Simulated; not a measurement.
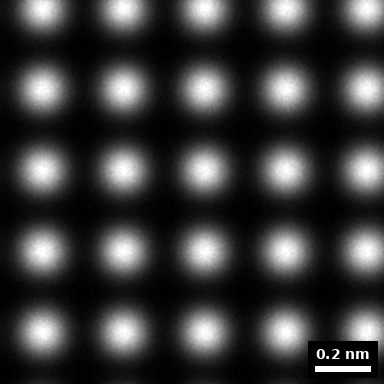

Dark-field STEM-like image of a crystal. The image is simulated as a sum over atoms of Z^1.6, blurred by a 1.30 Å probe (no channelling). The probe carries 15 % of its weight in a tail 2.5 times as wide. Shot noise was added.

Measure the repeat of the pattern.

The pattern repeats on a square net with a repeat of 3.0 Å.

Which plane group does this projection have?

p4mm: fourfold points with mirror lines through them along the axes and the diagonals.

How many columns does the smallest repeating cell hold, and how many levels of brightness?

1 column in the primitive cell of 8.7 Å², all of one brightness.

The crystal is PrAs (Fm-3m, No. 225) seen along [001]. Atomic positions: a calculation's starting geometry.

The calculation behind this (2 atoms in its input, 2 SCF iterations) needed 11 s (wall time) on 4 threads of Arm Neoverse N1, with a peak memory of 0.49 GiB. The host was shared, and the program was a development build.
